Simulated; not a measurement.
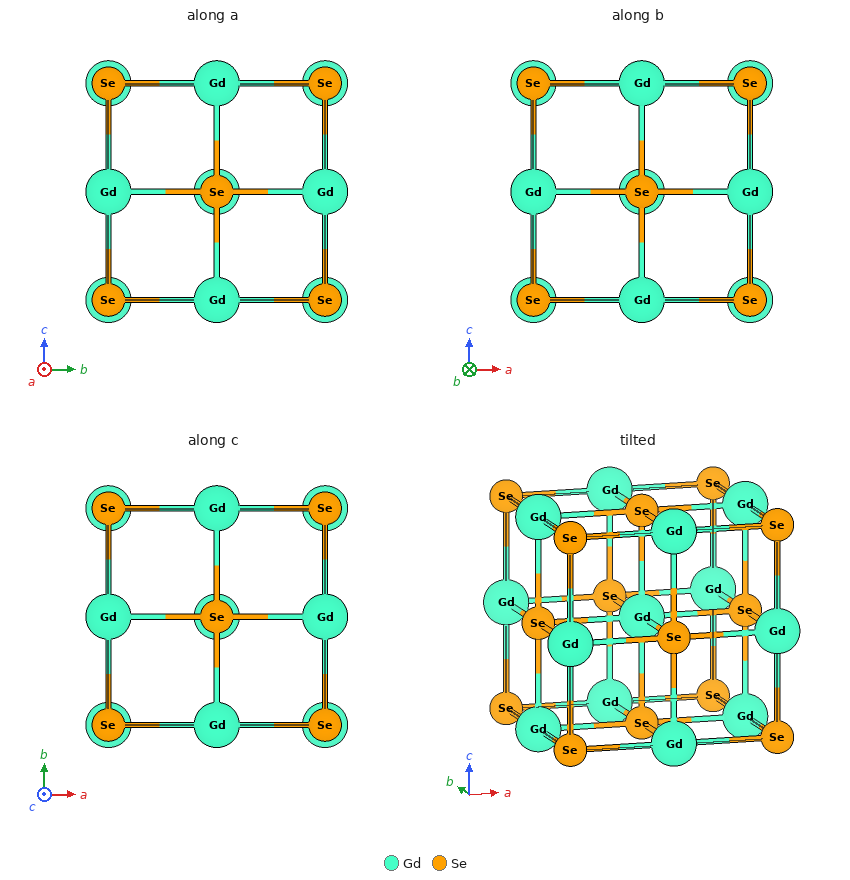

Drawn in the ball-and-stick manner and seen along the a axis, along the b axis, along the c axis and slightly off an axis. The conventional unit cell is drawn as a box.

Lattice parameters: a = 5.822 Å, b = 5.822 Å, c = 5.822 Å, α = 90.00°, β = 90.00°, γ = 90.00°. Put a along x and b in the xy plane.

**From the views, write a POSCAR file.**

```
Gd Se
1.0
     5.822    0.000    0.000
     0.000    5.822    0.000
     0.000    0.000    5.822
Gd Se
4 4
Direct
  0.5000 0.0000 0.0000
  0.5000 0.5000 0.5000
  0.0000 0.0000 0.5000
  0.0000 0.5000 0.0000
  0.0000 0.0000 0.0000
  0.0000 0.5000 0.5000
  0.5000 0.0000 0.5000
  0.5000 0.5000 0.0000
```

Origin of the cell: a structure type known for this compound. Earlier steps of the study may have refined or changed the cell and positions. The program was used for an electronic-structure calculation on it.

At this level of theory the cell isn't at rest (compressed, at 5 GPa), so its distances can differ from those at equilibrium, the more so the softer the solid.

Run time: a run of the r2SCAN single point behind this (2 atoms in its input) needed 46 s of wall time on 2 threads of Intel Xeon Platinum 8488C (Sapphire Rapids), with a peak memory of 0.64 GiB. The host was shared, and the program was a development build.
